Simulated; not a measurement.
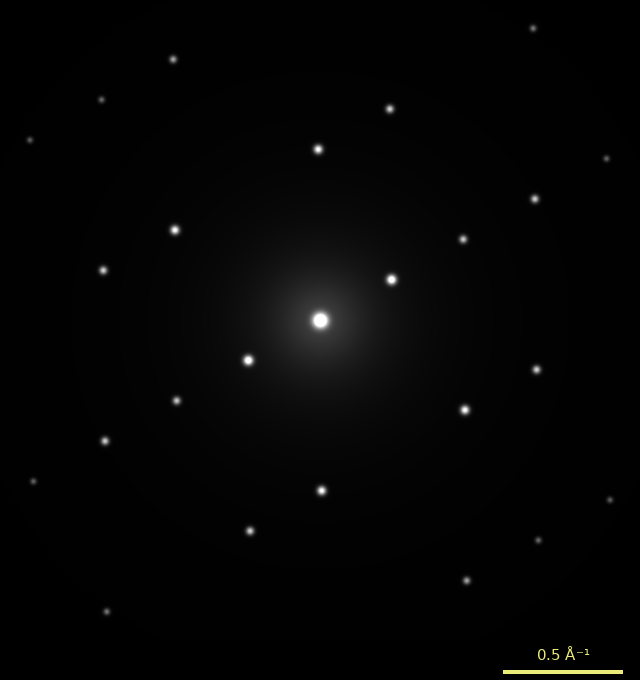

Computed electron diffraction pattern, 200 kV, single scattering only, B = 0.5 Å².

Candidate phases (model or computed cells):
A. Rb, space group P6_3/mmc (No. 194), a = 4.986 Å, c = 8.144 Å (hexagonal axes)
B. Tc, space group P6_3/mmc (No. 194), a = 2.75 Å, c = 4.40 Å (hexagonal axes)
C. Sc, space group Fm-3m (No. 225), a = 4.65 Å
D. Sc, space group P6_3/mmc (No. 194), a = 3.33 Å, c = 5.19 Å (hexagonal axes)

Identify the phase and the zone axis.

Candidate D (Sc), along [102] or an equivalent direction. The spots form a rectangular net whose two shortest vectors correspond to d = 2.88 Å and 1.58 Å, 90.0° apart. They index as 0 -1 0 and -2 1 1 (itself extinct); no zone of the other candidates with indices up to 3 has this net. Some points of the net are extinct or too weak to see.

Run times: 4 timed runs behind this needed 4.8 to 24 s of wall time each, on 2 to 8 threads (processor not recorded). The program was a development build.
